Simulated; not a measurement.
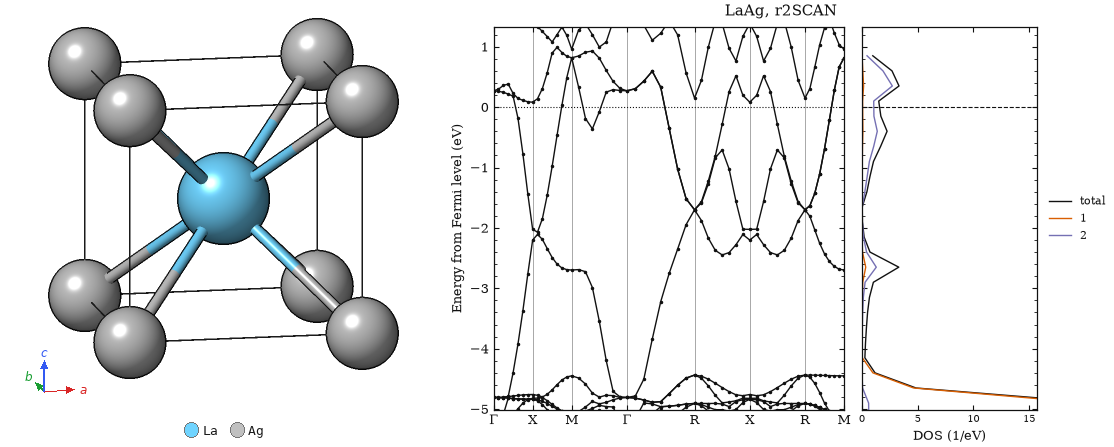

Band structure and density of states, beside the structure. Energies are counted from the Fermi level. The path runs straight from each named point to the next. The partial curves are projected on Löwdin-orthogonalised atomic shells.

The material is LaAg, space group Pm-3m, 2 atoms in the cell, a structure borrowed from another compound.

Level of theory: DFT with r2SCAN, PAW plane waves, no spin polarisation, 9×9×9 k mesh, 500 eV cutoff, Fermi-Dirac smearing of 0.1 eV.

Q: Assign each number in the legend. The candidates: Ag 4d, La 5d.

A: 1 is Ag 4d; 2 is La 5d.

Q: Does this material conduct, going by its bands?

A: A metal: 2 bands cross the Fermi level along this path.

The structure was built from a prototype or by substitution, so it need not be a known phase.

Run time: the run behind this (2 atoms in its input) took 18 s of wall time on one thread (processor not recorded). The program was a development build.
